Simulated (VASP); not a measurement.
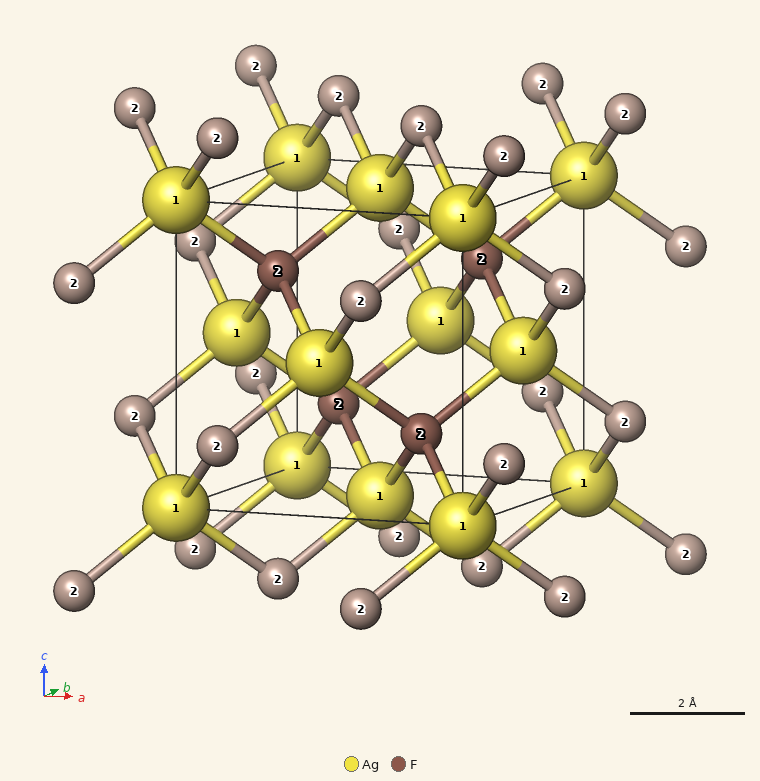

Fig. 1: The starting structure (ball-and-stick view of the cell 4 times as large as that of the calculation, set on its symmetry axes, seen slightly off an axis; neighbours outside the cell are drawn fainter; atoms are numbered from 1 in the order of the input). Near neighbours in the crystal (not all of them lie inside the picture): Ag has 4 F at 2.37 Å; F has 4 Ag at 2.37 Å.

# AgF: geometry relaxation

- system: AgF (2 atoms in the cell)
- method: DFT, plane waves, PAW, settings varied from a LDA run (VASP 6.6.1)

The structure was built on a prototype by a generator. The geometry comes from this level: PBE.

**OSZICAR**
```
N       E                     dE             d eps       ncg     rms          rms(c)
DAV:   1     0.109589636468E+03    0.10959E+03   -0.99674E+03   928   0.116E+03
DAV:   2    -0.468638991241E+01   -0.11428E+03   -0.10494E+03  1056   0.258E+02
DAV:   3    -0.817117766126E+01   -0.34848E+01   -0.34769E+01  1160   0.473E+01
DAV:   4    -0.818674843041E+01   -0.15571E-01   -0.15570E-01  1176   0.335E+00
DAV:   5    -0.818688024874E+01   -0.13182E-03   -0.13182E-03  1200   0.306E-01    0.590E+00
DAV:   6    -0.740259565695E+01    0.78428E+00   -0.22640E+00  1144   0.168E+01    0.389E+00
DAV:   7    -0.734527280875E+01    0.57323E-01   -0.19294E-01   944   0.548E+00    0.230E+00
DAV:   8    -0.732491544609E+01    0.20357E-01   -0.93928E-02  1064   0.277E+00    0.702E-01
DAV:   9    -0.732237002431E+01    0.25454E-02   -0.60765E-03  1048   0.639E-01    0.824E-02
DAV:  10    -0.732246383634E+01   -0.93812E-04   -0.16699E-04  1104   0.123E-01    0.787E-02
DAV:  11    -0.732243961019E+01    0.24226E-04   -0.30954E-05  1152   0.500E-02    0.147E-02
DAV:  12    -0.732243812239E+01    0.14878E-05   -0.16384E-06  1120   0.137E-02    0.610E-03
DAV:  13    -0.732243784547E+01    0.27692E-06   -0.51481E-07  1096   0.649E-03    0.225E-03
DAV:  14    -0.732243781914E+01    0.26325E-07   -0.76737E-08   640   0.365E-03
   1 F= -.73224378E+01 E0= -.73222763E+01  d E =-.732244E+01
       N       E                     dE             d eps       ncg     rms          rms(c)
DAV:   1    -0.116290894981E+02   -0.43067E+01   -0.53789E+01   928   0.698E+01    0.149E+01
DAV:   2    -0.756601157652E+01    0.40631E+01   -0.12811E+01   928   0.349E+01    0.304E+00
DAV:   3    -0.747958260436E+01    0.86429E-01   -0.24610E-01   928   0.521E+00    0.161E+00
DAV:   4    -0.745823281407E+01    0.21350E-01   -0.20406E-02  1056   0.139E+00    0.636E-01
DAV:   5    -0.745383041910E+01    0.44024E-02   -0.32524E-03   984   0.486E-01    0.564E-02
DAV:   6    -0.745383926183E+01   -0.88427E-05   -0.22191E-04  1120   0.162E-01    0.326E-02
DAV:   7    -0.745383208512E+01    0.71767E-05   -0.49504E-05  1136   0.871E-02    0.170E-02
DAV:   8    -0.745382815965E+01    0.39255E-05   -0.47172E-06  1008   0.248E-02    0.343E-03
DAV:   9    -0.745382819308E+01   -0.33430E-07   -0.79255E-07   992   0.751E-03
   2 F= -.74538282E+01 E0= -.74536645E+01  d E =-.131390E+00
       N       E                     dE             d eps       ncg     rms          rms(c)
DAV:   1    -0.768233779996E+01   -0.22851E+00   -0.28652E+00   928   0.168E+01    0.344E+00
DAV:   2    -0.746725150748E+01    0.21509E+00   -0.63932E-01   928   0.749E+00    0.819E-01
DAV:   3    -0.746153228844E+01    0.57192E-02   -0.12478E-02   968   0.156E+00    0.572E-01
DAV:   4    -0.746060654432E+01    0.92574E-03   -0.17413E-03  1032   0.400E-01    0.346E-01
DAV:   5    -0.746020515163E+01    0.40139E-03   -0.51212E-04   968   0.157E-01    0.635E-02
DAV:   6    -0.746016481351E+01    0.40338E-04   -0.90169E-05  1032   0.108E-01    0.995E-03
DAV:   7    -0.746016524632E+01   -0.43281E-06   -0.64373E-06  1104   0.299E-02    0.220E-03
DAV:   8    -0.746016523078E+01    0.15539E-07   -0.21484E-07   936   0.699E-03
   3 F= -.74601652E+01 E0= -.74600025E+01  d E =-.137727E+00
       N       E                     dE             d eps       ncg     rms          rms(c)
DAV:   1    -0.746263201580E+01   -0.24668E-02   -0.31444E-02   928   0.180E+00    0.362E-01
DAV:   2    -0.746027538769E+01    0.23566E-02   -0.66312E-03   952   0.767E-01    0.885E-02
DAV:   3    -0.746019455323E+01    0.80834E-04   -0.17921E-04   960   0.209E-01    0.694E-02
DAV:   4    -0.746018425971E+01    0.10294E-04   -0.25657E-05  1040   0.475E-02    0.442E-02
DAV:   5    -0.746017937715E+01    0.48826E-05   -0.82404E-06   968   0.216E-02    0.926E-03
DAV:   6    -0.746017849965E+01    0.87749E-06   -0.18847E-06  1016   0.164E-02    0.104E-03
DAV:   7    -0.746017851982E+01   -0.20167E-07   -0.15048E-07   984   0.384E-03
   4 F= -.74601785E+01 E0= -.74600159E+01  d E =-.137741E+00
       N       E                     dE             d eps       ncg     rms          rms(c)
DAV:   1    -0.746054943793E+01   -0.37094E-03   -0.46556E-03   928   0.693E-01    0.139E-01
DAV:   2    -0.746020358177E+01    0.34586E-03   -0.96459E-04   936   0.292E-01    0.340E-02
DAV:   3    -0.746019144612E+01    0.12136E-04   -0.27312E-05   968   0.825E-02    0.272E-02
DAV:   4    -0.746018990831E+01    0.15378E-05   -0.38768E-06  1040   0.184E-02    0.173E-02
DAV:   5    -0.746018920002E+01    0.70829E-06   -0.12468E-06   952   0.847E-03    0.359E-03
DAV:   6    -0.746018906247E+01    0.13756E-06   -0.29145E-07   936   0.647E-03    0.465E-04
DAV:   7    -0.746018906517E+01   -0.27073E-08   -0.23236E-08   472   0.151E-03
   5 F= -.74601891E+01 E0= -.74600264E+01  d E =-.105454E-04
```

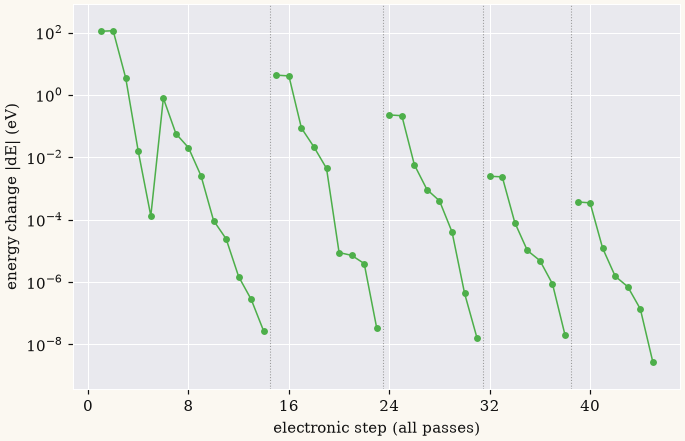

Fig. 2: Convergence of the self-consistent field: energy change |dE| against the electronic step. Each stretch between dotted lines is the SCF of one geometry step of a relaxation. The 5 ionic steps take 7 to 14 electronic steps each. The density is held fixed in the first few steps, and dE rises again when its update begins.

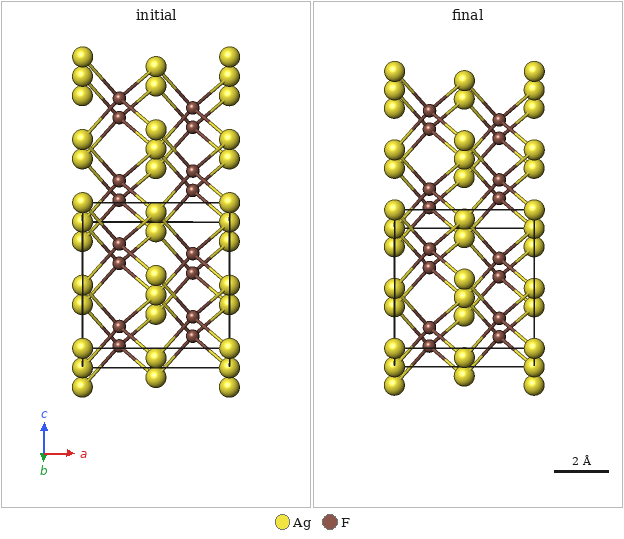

Fig. 3: Before (left) and after (right) the relaxation, at one scale (ball-and-stick view of the cell 4 times as large as that of the calculation, set on its symmetry axes, repeated 1 × 2 × 2, seen at an oblique angle). The atoms keep their places relative to the cell (all moves are under 0.005 Å). The drawn cell changes as follows: a = b = c 5.467 → 5.194 Å (−5.0 %); the volume changes by −14.2 %. Among the contacts that change: Ag1–F2 2.367 → 2.249 Å. The space group stays F-43m (No. 216). (Atoms are counted from 1 in the order of the input.)

**Parts of OUTCAR**
```
k-points           NKPTS =     29   k-points in BZ     NKDIM =     29   number of bands    NBANDS=     16

   NELECT =      18.0000    total number of electrons

   dimension x,y,z NGX =    24 NGY =   24 NGZ =   24
   dimension x,y,z NGXF=    24 NGYF=   24 NGZF=   24

  energy-cutoff  :      600.00
  volume of cell :       35.04
      direct lattice vectors                 reciprocal lattice vectors
     0.000000000  2.597164437  2.597164437    -0.192517652  0.192517652  0.192517652
     2.597164437 -0.000000000  2.597164437     0.192517652 -0.192517652  0.192517652
     2.597164437  2.597164437 -0.000000000     0.192517652  0.192517652 -0.192517652

 k-points in reciprocal lattice and weights: KPOINTS created by Atomic Simulation Env
   0.00000000  0.00000000  0.00000000       0.002
   0.12500000 -0.00000000  0.00000000       0.016
   0.25000000 -0.00000000  0.00000000       0.016
   0.37500000 -0.00000000  0.00000000       0.016
   0.50000000 -0.00000000  0.00000000       0.008
   0.12500000  0.12500000  0.00000000       0.012
   0.25000000  0.12500000  0.00000000       0.047
   0.37500000  0.12500000  0.00000000       0.047
   0.50000000  0.12500000  0.00000000       0.047
  -0.37500000  0.12500000  0.00000000       0.047
  -0.25000000  0.12500000  0.00000000       0.047
  -0.12500000  0.12500000  0.00000000       0.023
   0.25000000  0.25000000  0.00000000       0.012
   0.37500000  0.25000000  0.00000000       0.047
   0.50000000  0.25000000  0.00000000       0.047
  -0.37500000  0.25000000  0.00000000       0.047
  -0.25000000  0.25000000  0.00000000       0.023
   0.37500000  0.37500000  0.00000000       0.012
   0.50000000  0.37500000  0.00000000       0.047
  -0.37500000  0.37500000  0.00000000       0.023
   0.50000000  0.50000000  0.00000000       0.006
   0.37500000  0.25000000  0.12500000       0.047
   0.50000000  0.25000000  0.12500000       0.094
  -0.37500000  0.25000000  0.12500000       0.047
   0.50000000  0.37500000  0.12500000       0.047
  -0.37500000  0.37500000  0.12500000       0.094
  -0.25000000  0.37500000  0.12500000       0.047
  -0.37500000  0.50000000  0.12500000       0.023
  -0.25000000  0.50000000  0.25000000       0.012

 E-fermi :   1.8024

 k-point     1 :       0.0000    0.0000    0.0000
  band No.  band energies     occupation
      1     -20.3885      2.00000
      2      -3.2719      2.00000
      3      -3.2716      2.00000
      4      -3.2716      2.00000
      5       0.1919      2.00000
      6       0.1919      2.00000
      7       1.3386      2.00000
      8       1.7640      1.74406
      9       1.7641      1.74253
     10       1.7641      1.74253
     11      14.9410      0.00000
     12      14.9410      0.00000
     13      14.9410      0.00000
     14      19.2741      0.00000
     15      19.9093      0.00000
     16      19.9093      0.00000

 k-point     2 :       0.1250   -0.0000    0.0000
  band No.  band energies     occupation
      1     -20.3756      2.00000
      2      -3.3317      2.00000
      3      -3.2372      2.00000
      4      -3.2370      2.00000
      5       0.1776      2.00000
      6       0.1777      2.00000
      7       1.3694      2.00000
      8       1.7306      1.94622
      9       1.7307      1.94592
     10       1.9983      0.00011
     11      13.4076      0.00000
     12      14.9658      0.00000
     13      14.9658      0.00000
     14      18.3819      0.00000
     15      19.6066      0.00000
     16      19.6066      0.00000

 k-point     3 :       0.2500   -0.0000    0.0000
  band No.  band energies     occupation
      1     -20.3447      2.00000
      2      -3.3948      2.00000
      3      -3.1575      2.00000
      4      -3.1572      2.00000
      5       0.1788      2.00000
      6       0.1788      2.00000
      7       0.9418      2.00000
      8       1.6178      1.99980
      9       1.6179      1.99980
     10       3.1268      0.00000
     11      10.9463      0.00000
     12      14.9184      0.00000
     13      14.9184      0.00000
     14      17.4736      0.00000
     15      19.3225      0.00000
     16      19.3225      0.00000

 k-point     4 :       0.3750   -0.0000    0.0000
  band No.  band energies     occupation
      1     -20.3142      2.00000
      2      -3.3534      2.00000
      3      -3.0848      2.00000
      4      -3.0846      2.00000
      5       0.2464      2.00000
      6       0.2464      2.00000
      7       0.4210      2.00000
      8       1.4443      2.00000
      9       1.4444      2.00000
     10       4.7128      0.00000
     11       8.6950      0.00000
     12      14.7336      0.00000
     13      14.7336      0.00000
     14      16.8720      0.00000
     15      19.4710      0.00000
     16      19.4710      0.00000

 k-point     5 :       0.5000   -0.0000    0.0000
  band No.  band energies     occupation
      1     -20.3016      2.00000
      2      -3.3031      2.00000
      3      -3.0574      2.00000
      4      -3.0572      2.00000
      5       0.1819      2.00000
      6       0.3047      2.00000
      7       0.3047      2.00000
      8       1.3442      2.00000
      9       1.3443      2.00000
     10       6.1595      0.00000
     11       7.0676      0.00000
     12      14.6276      0.00000
     13      14.6276      0.00000
     14      16.6483      0.00000
     15      19.6323      0.00000
     16      19.6324      0.00000

 [... the levels of 23 k-points are left out ...]

 k-point    29 :      -0.2500    0.5000    0.2500
  band No.  band energies     occupation
      1     -20.2744      2.00000
      2      -3.2695      2.00000
      3      -3.0193      2.00000
      4      -2.7265      2.00000
      5       0.0758      2.00000
      6       0.0974      2.00000
      7       0.4565      2.00000
      8       0.5695      2.00000
      9       1.2657      2.00000
     10       8.5471      0.00000
     11       8.5985      0.00000
     12      10.5447      0.00000
     13      10.8377      0.00000
     14      18.0902      0.00000
     15      20.1006      0.00000
     16      21.4686      0.00000

  Total        0.0009425      0.0009425      0.0009425     -0.0000000     -0.0000000     -0.0000000
  in kB        0.0430997      0.0430997      0.0430997     -0.0000000     -0.0000000     -0.0000000
  external PRESSURE =       0.0430997 kB  Pullay stress =       0.0000000 kB

 POSITION                                       TOTAL-FORCE (eV/Angst)
 -----------------------------------------------------------------------------------
      0.00000      0.00000      0.00000        -0.000000     -0.000000     -0.000000
      1.29858      1.29858      1.29858         0.000000      0.000000      0.000000
 -----------------------------------------------------------------------------------
    total drift:                                0.000053      0.000053      0.000011

  FREE ENERGIE OF THE ION-ELECTRON SYSTEM (eV)
  ---------------------------------------------------
  free  energy   TOTEN  =        -7.4601890652 eV

  energy  without entropy=       -7.4598637425  energy(sigma->0) =       -7.46002640
```

**CONTCAR**
```
Ag F
   1.00000000000000
     0.0000000000000000    2.5971644373996519    2.5971644373996519
     2.5971644373996514   -0.0000000000000000    2.5971644373996519
     2.5971644373996514    2.5971644373996519   -0.0000000000000000
  Ag              F
     1     1
Direct
     0.0000000000000000    0.0000000000000000    0.0000000000000000
     0.2500000000000000    0.2500000000000000    0.2500000000000000

  0.00000000E+00  0.00000000E+00  0.00000000E+00
  0.00000000E+00  0.00000000E+00  0.00000000E+00
```

This output came from the following input.

**INCAR**
```
ENCUT = 600.000000
SIGMA = 0.020000
EDIFF = 1.00e-07
EDIFFG = -5.00e-03
GGA = CA
IBRION = 2
ISIF = 3
ISMEAR = -1
NBANDS = 16
NSW = 40
LASPH = .TRUE.
LCHARG = .FALSE.
LWAVE = .FALSE.
LREAL = .FALSE.
PREC = Low
NELM = 99
```

**KPOINTS**
```
KPOINTS created by Atomic Simulation Environment
0
Gamma
8 8 8
0 0 0
```

**POSCAR**
```
Ag F
 1.0000000000000000
    -0.0000000000000000    2.7334358092196527    2.7334358092196531
     2.7334358092196527    0.0000000000000000    2.7334358092196531
     2.7334358092196527    2.7334358092196527   -0.0000000000000000
 Ag  F
   1   1
Cartesian
  0.0000000000000000 -0.0000000000000000  0.0000000000000000
  1.3667179046098263  1.3667179046098263  1.3667179046098266
```

Run as:
```bash
mpirun -np 1 vasp_std
```

**Results in brief**

```csv
quantity,value
outcome,converged
space group (tolerance 0.01 Å),F-43m (216)
electrons treated,18
free energy,−7.4602 eV
Fermi energy,1.802 eV
pressure,0.00 GPa
final volume,35.04 Å³
largest force (length of the vector) at the end,under 0.001 eV/Å
final cell,"a = 3.673 Å, b = 3.673 Å, c = 3.673 Å, α = 60.00°, β = 60.00°, γ = 60.00°"
hardware,"1 CPU thread, shared host"
wall time,13 s
peak memory,0.13 GiB
```

**Remarks**

Settings noted for this run: PREC = Low; NELM = 99. These settings are looser than, or depart from, a standard set-up, so the numbers are not reference values for this system. The volume changed by more than 5 % on the plane waves of the start, so the result carries a basis error; a second relaxation from the end is advised.

Hardware: one MPI rank of Intel Xeon 6975P-C. The machine was shared with other jobs.
